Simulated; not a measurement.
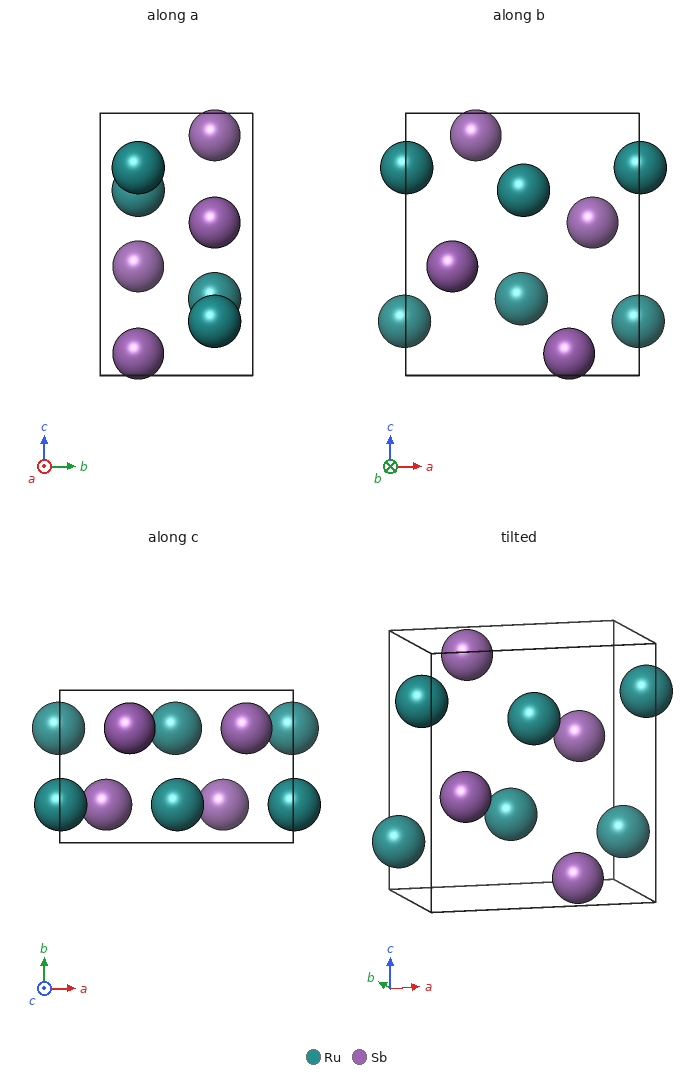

Shown here is a spheres-only view of the crystal, taken along the a axis, along the b axis, along the c axis and slightly off an axis. The conventional unit cell is outlined; an atom on or near a face, edge or corner is repeated at each equivalent position.

Lattice parameters: a = 5.8676 Å, b = 3.8358 Å, c = 6.5829 Å, α = 90.000°, β = 90.000°, γ = 90.000°.

Question: Put the structure into a CIF with its space group and independent sites, with free fractional coordinates to two decimals.

Answer:
```cif
data_structure
_symmetry_space_group_name_H-M 'P n m a'
_symmetry_Int_Tables_number 62
_cell_length_a 5.8676
_cell_length_b 3.8358
_cell_length_c 6.5829
_cell_angle_alpha 90.000
_cell_angle_beta 90.000
_cell_angle_gamma 90.000
_cell_volume 148.16
loop_
_atom_site_label
_atom_site_type_symbol
_atom_site_symmetry_multiplicity
_atom_site_Wyckoff_symbol
_atom_site_fract_x
_atom_site_fract_y
_atom_site_fract_z
_atom_site_occupancy
Ru1 Ru 4 c 0.00 0.75 0.21 1
Sb1 Sb 4 c 0.80 0.75 0.58 1
```

It goes back to a generated cell, made by putting these elements into a known structure type (the compound may or may not exist in this form). Relaxation method: DFT, PAW plane waves, r2SCAN.

The run behind this (8 atoms in its input) took 5.1 min on 2 threads of Arm Neoverse V1, with a peak memory of 0.91 GiB. Launch command: `dft run input.yaml --threads 2 --pin off --max-ram 2560MiB --backend cpu --events-out ev --progress --plain --runs-dir out`. The host was shared, and the program was a development build.
